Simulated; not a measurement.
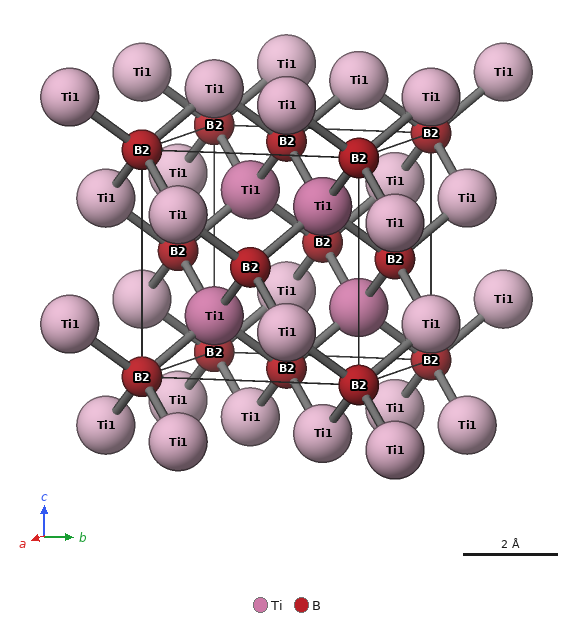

Figure 1. The input geometry (ball-and-stick view of the cell 4 times as large as that of the calculation, set on its symmetry axes, seen slightly off an axis; neighbours outside the cell are drawn fainter; atoms are numbered from 1 in the order of the input). Near neighbours in the crystal (not all of them lie inside the picture): Ti has 4 B at 2.12 Å; B has 4 Ti at 2.12 Å.

## Geometry relaxation of TiB

The run: geometry relaxation of TiB (F-43m, 2 atoms in the cell). Method and program: DFT, PBEsol, all-electron LAPW, scalar-relativistic, no spin polarisation.

It belongs to a series of runs on one base structure; here: cell and atoms relaxed, LAPW. Figures and captions count atoms from 1; the log counts them from 0 in places.

What the program printed
```
The last accepted step is kept in [file] (removed where the run ends without a failure and the disk answers)
LAPW: plane waves up to 9.429 Å⁻¹, error target 5.0e-4 eV per atom; small_component_spin mean_spin; B in spheres of 0.862 Å, 5 of its electrons in bands, Dirac shells []; Ti in spheres of 1.199 Å, 18 of its electrons in bands, Dirac shells [] (how accurate: hamiltonian.pseudopotentials.lapw.basis_error, Limitations)
Engine: dft, x86_64-unknown-linux-gnu
Pseudopotentials: kind: all_electron
Pseudopotential: Ti, LAPW, valence charge 18, lapw/all_electron/scalar/gaussian/Ti, Koelling and Harmon's equation, gaussian nucleus
Pseudopotential: B, LAPW, valence charge 5, lapw/all_electron/scalar/gaussian/B, Koelling and Harmon's equation, gaussian nucleus
Functional definition: PBEsol
  exchange = pbesol_x
  correlation = pbesol_c
Crystal: 2 atoms, lattice volume = 29.535 Å³
Basis set: ecut = 338.74309262868474 eV, 411 PW (Γ), exchange–correlation at level 2
Bands: 16, of which v1, the nominal top of the filled ones, is band 12 counted from 1 (11 counted from 0)
Symmetry: 24 space group operations
Space group: F-43m (ITA 216), of the structure as read, at distance tolerance 3.1e-5 Å
k-points: 165 of 4913 (time reversal used)
Non-local potential: Ti, projectors of the file, none
Non-local potential: B, projectors of the file, none
Initial density: superposition of atomic densities (chi_scale 0.1, normalization cell, long waves kept (reshape's long-wave potential 0.00 eV rms))
Initial wavefunctions: plane waves of lowest kinetic energy (no species holds an atomic orbital)
Functional: x = pbesol(κ = 0.804, μ = 0.12345679012345678), c = pbesol(β = 0.046)
iter 1 solved again at ethr=1.78e-2 eV; its pass at ethr=1.00e-1 eV (dr2=4.08e0 eV) is discarded
SCF iter   1: F=—  HF=-23880.298558 eV  |F-HF|=—  |Δ(HF+E_count)|=         —  Δρ=9.49e-2  dr2=4.09e0  ethr=1.78e-2  ⟨swp⟩=2.0  Hψ=17214  notcnv=0
preconditioner: auto → Kerker (q_TF=auto, 2.617 Å⁻¹)  [metal: Δε(μ)=0.003 eV  Ē_g=6.426 eV  σ=0.050 eV  W_gap=0.01  n_scr=14 (ndim 8)  ℏωp=18.1 eV  f_vac=0.000  D(μ)=2.09/eV (n_scr^D=14)]
iter 2 solved again at ethr=1.33e-3 eV; its pass at ethr=1.78e-2 eV (dr2=3.06e-1 eV) is discarded
SCF iter   2: F=—  HF=-23879.273757 eV  |F-HF|=—  |Δ(HF+E_count)|=    1.02e0  Δρ=2.91e-2  dr2=3.05e-1  ethr=1.33e-3  ⟨swp⟩=2.0  Hψ=13558  notcnv=0
SCF iter   3: F=—  HF=-23879.068617 eV  |F-HF|=—  |Δ(HF+E_count)|=   2.05e-1  Δρ=2.73e-2  dr2=3.52e-1  ethr=1.33e-3  ⟨swp⟩=3.0  Hψ=8031  notcnv=0
SCF iter   4: F=—  HF=-23878.994622 eV  |F-HF|=—  |Δ(HF+E_count)|=         —  Δρ=8.71e-3  dr2=3.39e-2  ethr=1.33e-3  ⟨swp⟩=2.1  Hψ=7605  notcnv=0
the basis was enlarged: its passes take 221.6 KiB over the memory plan, 1 of 1 planned eigensolver slots
SCF iter   5: F=—  HF=-23878.982837 eV  |F-HF|=—  |Δ(HF+E_count)|=   1.18e-2  Δρ=1.86e-3  dr2=1.55e-3  ethr=1.47e-4  ⟨swp⟩=3.0  Hψ=8395  notcnv=0
SCF iter   6: F=—  HF=-23878.982685 eV  |F-HF|=—  |Δ(HF+E_count)|=   1.52e-4  Δρ=4.91e-4  dr2=1.11e-4  ethr=6.76e-6  ⟨swp⟩=2.0  Hψ=7394  notcnv=0
SCF iter   7: F=—  HF=-23878.982682 eV  |F-HF|=—  |Δ(HF+E_count)|=   3.38e-6  Δρ=1.66e-4  dr2=1.20e-5  ethr=4.82e-7  ⟨swp⟩=3.0  Hψ=7847  notcnv=0
SCF iter   8: F=—  HF=-23878.982675 eV  |F-HF|=—  |Δ(HF+E_count)|=   6.22e-6  Δρ=4.98e-5  dr2=1.06e-6  ethr=5.23e-8  ⟨swp⟩=2.0  Hψ=7393  notcnv=0
SCF iter   9: F=-23878.982675 eV  HF=-23878.982675 eV  |F-HF|=9.04e-9  |Δ(HF+E_count)|=   5.25e-7  Δρ=3.97e-6  dr2=4.92e-9  ethr=4.62e-9  ⟨swp⟩=2.1  Hψ=7407  notcnv=0
SCF 1 converged in 9 iterations: F = -23878.982675 eV  dr2 = 4.92e-9
relax step   1: F+E_penalty+E_count = -23878.98267476 eV  Δ(F+E_penalty+E_count) = +0.000e0 eV  max|allowed force component| = 4.996e-16 eV/Å  Δτ_max = 0.0000 Å  P = -0.001 GPa  Ω = 29.535 Å³  (9 SCF iters, accepted)
Initial density: handed on by an earlier stage of this run
Initial wavefunctions: those handed on with the density
iter 1 solved again at ethr=2.15e-11 eV; its pass at ethr=1.00e-1 eV (dr2=4.95e-9 eV) is discarded
SCF iter   1: F=—  HF=-23878.982675 eV  |F-HF|=—  |Δ(HF+E_count)|=         —  Δρ=3.53e-6  dr2=4.95e-9  ethr=2.15e-11  ⟨swp⟩=5.3  Hψ=13549  notcnv=0
preconditioner: auto → Kerker (q_TF=auto, 2.617 Å⁻¹)  [metal: Δε(μ)=0.002 eV  Ē_g=5.588 eV  σ=0.050 eV  W_gap=0.01  n_scr=14 (ndim 8)  ℏωp=18.1 eV  f_vac=0.000  D(μ)=1.52/eV (n_scr^D=14)]
SCF iter   2: F=-23878.982675 eV  HF=-23878.982675 eV  |F-HF|=3.43e-9  |Δ(HF+E_count)|=   4.04e-8  Δρ=2.34e-6  dr2=1.62e-9  ethr=2.15e-11  ⟨swp⟩=3.0  Hψ=7783  notcnv=0
SCF 2 converged in 2 iterations: F = -23878.982675 eV  dr2 = 1.62e-9
relax step   2: F+E_penalty+E_count = -23878.98267476 eV  Δ(F+E_penalty+E_count) = -4.769e-9 eV  max|allowed force component| = 4.811e-16 eV/Å  Δτ_max = 0.0000 Å  P = -0.000 GPa  Ω = 29.535 Å³  stress off target by 1.80e-4 GPa  SCF on the basis re-selected at this cell (its energy is not comparable with the rows above)  (2 SCF iters)
```

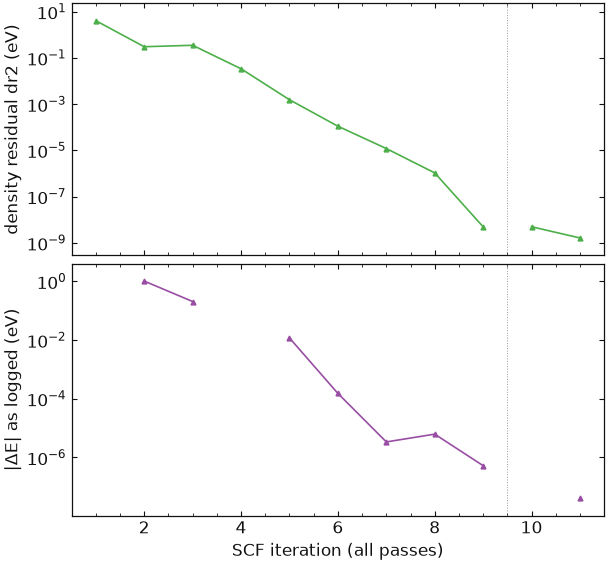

Figure 2. Convergence of the self-consistent field: density residual dr2 and size of the energy change against the SCF iteration. The dotted lines part the SCF passes of the relaxation: geometry steps, rejected trials and re-solves on a re-selected basis. The passes take 9 and 2 iterations.

```
basis re-selected at this cell: Δ(F+E_penalty+E_count) = -4.769e-9 eV, ΔP = +0.000 GPa vs the last step (what re-selecting the basis moved, after the strain that the cell walked since its last selection, with what the two solves' SCF thresholds leave and, on support functions, any second-order correction that the steps lacked; it is no measure of the basis error at this ecutwfc). This SCF's stress stands 1.80e-4 GPa from its target on what of the cell is left free (relax.cell.stress_tol is 5.00e-2 GPa) and its largest allowed force component is 4.81e-16 eV/Å (relax.f_tol is 5.00e-3 eV/Å): within both
SCF converged after 2 iterations
Free energy (F): -23878.982675 eV
Harris-Foulkes:  -23878.982675 eV  (|F-HF|=3.43e-9)
Internal energy: -23878.969636 eV  (E = F + TS)
E sigma→0 (E₀):  -23878.976155 eV
Entropy (-TS):   -0.013039 eV (-6.519 meV/atom)
Fermi energy:    8.816720 eV
--- Per-component energies (eV) ---
  E_band       = -3083.898424
  E_kinetic    = 24096.472756
  E_xc         = -1227.490501
  E_electrostatic = -46747.951891  (all electrons and nuclei)
  E_smearing   = -0.013039  (= −TS)
  E_closure    = 0.000000  (closes the sum)
  E_atoms      = -23866.210185  (free atoms, spherical and without spin; not in F)
  Σ components = -23878.982675   (vs F -23878.982675, Δ=0.00e0)
  Basis errors (estimates in eV, not in F): energy 2.4e-4 per atom: plane waves 2.2e-4 (1.4e-4 summed), levels above the bands 2.7e-39, relativity 8.1e-9, radial functions 2.1e-5, core shells 4.2e-7; eigenvalues (radial functions only) 4.9e-7; not estimated: angular momenta, meshes, grids; target (lapw.basis_error) 5.0e-4; muffin-tin radii B 0.862 Å, Ti 1.199 Å
--- Forces (eV/Å), atoms counted from 1 ---
  atom   1  Ti    -0.00000000     0.00000000     0.00000000
  atom   2  B      0.00000000    -0.00000000    -0.00000000
  max |Σ_I F_I| component: 2.22e-16 eV/Å
--- Stress (GPa, compression-positive) ---
       -0.000180       0.000000       0.000000
        0.000000      -0.000180      -0.000000
        0.000000      -0.000000      -0.000180
  P = ⅓ Tr σ = -0.0002 GPa (-0.002 kbar)
--- Band table (eV; the first three rows and the last of 165) ---
  k-point 0: bands = ["-428.4649", "-428.4649", "-428.4649", "-161.8310", "-46.9911", "-23.3236", "-23.3236", "-23.3236", "1.0104", "7.8025", "7.8025", "7.8025", "11.0165", "11.0165", "17.1445", "17.5099"]
  k-point 1: bands = ["-428.4649", "-428.4649", "-428.4649", "-161.8310", "-46.9906", "-23.3285", "-23.3243", "-23.3243", "1.0699", "7.7543", "7.8268", "7.8268", "10.9986", "10.9986", "17.1312", "17.4441"]
  k-point 2: bands = ["-428.4649", "-428.4649", "-428.4649", "-161.8310", "-46.9892", "-23.3427", "-23.3265", "-23.3265", "1.2452", "7.6198", "7.8943", "7.8943", "10.9560", "10.9560", "16.6732", "17.3373"]
  k-point 164: bands = ["-428.4649", "-428.4649", "-428.4649", "-161.8310", "-46.9718", "-23.4283", "-23.4127", "-23.3800", "4.1843", "6.7623", "8.3520", "9.3261", "9.7747", "11.2142", "12.2005", "13.1444"]
--- Relaxed structure (1 steps of the walk, 1 accepted, 1 SCFs on fresh bases) ---
  F+E_penalty+E_count = -23878.98267476 eV   max|allowed force component| = 4.811e-16 eV/Å   (the final SCF, on the basis selected at the relaxed cell)
  cell:  # Å, volume = 29.5355 Å³
    - [0.0, 2.4534163123, 2.4534163123]
    - [2.4534163123, 0.0, 2.4534163123]
    - [2.4534163123, 2.4534163123, 0.0]
  atoms:
    - { symbol: Ti, position: [0.25, 0.25, 0.25] }
    - { symbol: B, position: [0.0, 0.0, 0.0] }
```

Trajectory as extended XYZ (Å, eV, eV/Å), 2 frames, from step=1 to step=2
```
2
Lattice="0.0000 2.4534 2.4534 2.4534 0.0000 2.4534 2.4534 2.4534 0.0000" Properties=species:S:1:pos:R:3:forces:R:3 step=1 energy=-23878.98267 pressure_GPa=-0.00
Ti    1.2267    1.2267    1.2267    0.0000   0.0000   0.0000
B     0.0000    0.0000    0.0000    0.0000   0.0000   0.0000
2
Lattice="0.0000 2.4534 2.4534 2.4534 0.0000 2.4534 2.4534 2.4534 0.0000" Properties=species:S:1:pos:R:3:forces:R:3 step=2 energy=-23878.98267 pressure_GPa=-0.00
Ti    1.2267    1.2267    1.2267    0.0000   0.0000   0.0000
B     0.0000    0.0000    0.0000    0.0000   0.0000   0.0000
```

This output came from the following input.

Input
```yaml
crystal:
  lattice:
    - [0.0, 2.4534163123, 2.4534163123]
    - [2.4534163123, 0.0, 2.4534163123]
    - [2.4534163123, 2.4534163123, 0.0]
  atoms:
    - { symbol: Ti, position: [0.25, 0.25, 0.25] }
    - { symbol: B, position: [0.0, 0.0, 0.0] }
kpoints:
  mp_grid: { grid: [17, 17, 17] }
scf:
  occupations: { method: fermi_dirac, width: 0.05 }
hamiltonian:
  xc: pbesol
  pseudopotentials: { kind: all_electron, lapw: { basis_error: 0.0005 } }
output:
  forces: true
  stress: true
  eigenvalues: true
relax:
  f_tol: 0.005
  max_steps: 12
  cell: {}
```

Command:
```bash
dft run input.yaml --threads 1 --pin off --max-ram 2048MiB --backend cpu --events-out ev --progress --plain --runs-dir out
```

Results in brief

- outcome: converged
- space group (tolerance 0.01 Å): F-43m (216)
- electrons in bands: 23
- free energy: −23878.9827 eV
- Fermi energy: 8.817 eV
- pressure: 0.00 GPa
- final volume: 29.54 Å³
- largest force (length of the vector) at the end: under 0.001 eV/Å
- final cell: a = 3.470 Å, b = 3.470 Å, c = 3.470 Å, α = 60.00°, β = 60.00°, γ = 60.00°
- hardware: 1 thread of AMD EPYC (Zen 5), 64 GiB of memory available, shared host
- wall time: 23 s
- peak memory: 0.52 GiB
